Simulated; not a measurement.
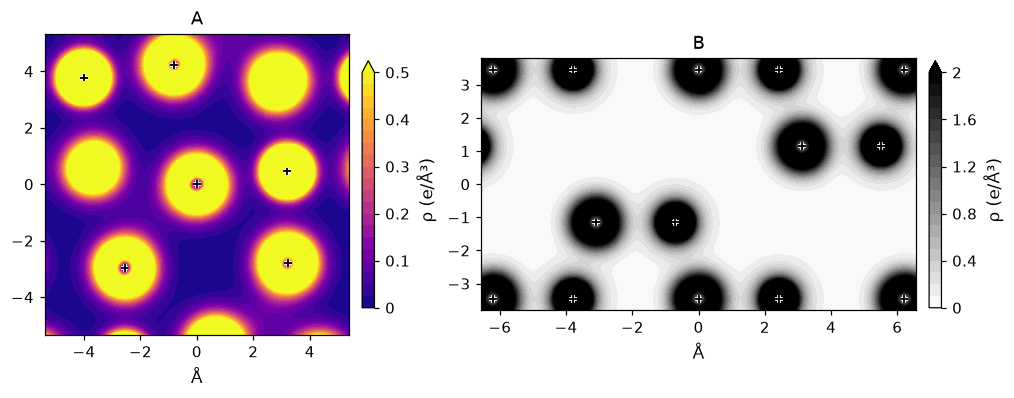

The valence charge density (pseudo) of 2 systems, each on a plane through atoms (crosses mark nuclei in the plane).

Level of theory: DFT, r2SCAN+rVV10, plane waves, PAW.

System 1: K₂TeBr₆, the (111) plane of the conventional cell. Space group P-31m; a structure from a database of computed crystals, not necessarily the ambient phase; started from the Li2ZrF6-162 prototype, which need not be the ambient phase.

```
K Te Br
1.0
     7.60895    0.00000    0.00000
    -3.80447    6.58954    0.00000
     0.00000    0.00000    6.61381
K Te Br
2 1 6
Direct
  0.66667 0.33333 0.50000
  0.33333 0.66667 0.50000
  0.00000 0.00000 0.00000
  0.00000 0.29724 0.22734
  0.70276 0.70276 0.22734
  0.00000 0.70276 0.77266
  0.70276 0.00000 0.77266
  0.29724 0.29724 0.77266
  0.29724 0.00000 0.22734
```

System 2: SrO, the (110) plane of the conventional cell. Space group P6₃mc; started from the 4H polytype prototype, which need not be the ambient phase.

```yaml
crystal:
  lattice:
    - [3.99510, 0.00000, 0.00000]
    - [-1.99755, 3.45986, 0.00000]
    - [0.00000, 0.00000, 12.42889]
  atoms:
    - { symbol: Sr, position: [0.00000, 0.00000, 0.99629] }
    - { symbol: Sr, position: [0.33333, 0.66667, 0.24725] }
    - { symbol: Sr, position: [0.00000, 0.00000, 0.49629] }
    - { symbol: Sr, position: [0.66667, 0.33333, 0.74725] }
    - { symbol: O, position: [0.00000, 0.00000, 0.19156] }
    - { symbol: O, position: [0.33333, 0.66667, 0.43991] }
    - { symbol: O, position: [0.00000, 0.00000, 0.69156] }
    - { symbol: O, position: [0.66667, 0.33333, 0.93991] }
```

Match each panel to its system.

Answer. Panel A is system 1, K₂TeBr₆: the plane holds K and Br. K–Br (3.23 Å): the density is about 0.09 e/Å³ at the midpoint. Panel B is system 2, SrO: the plane holds Sr and O. Sr–O (2.39 Å): ρ at the midpoint is about 0.33 e/Å³.

Of two timed runs behind this (r2SCAN+rVV10 relaxation; inputs of 8 to 9 atoms), the shorter needed 36 s of wall time and the longer 1.9 min, on 4 threads of Arm Neoverse V2. Launch command: `dft run input.yaml --threads 4 --pin off --max-ram 4608MiB --backend cpu --events-out ev --progress --plain --runs-dir out`. The hosts were shared, and the program was a development build.
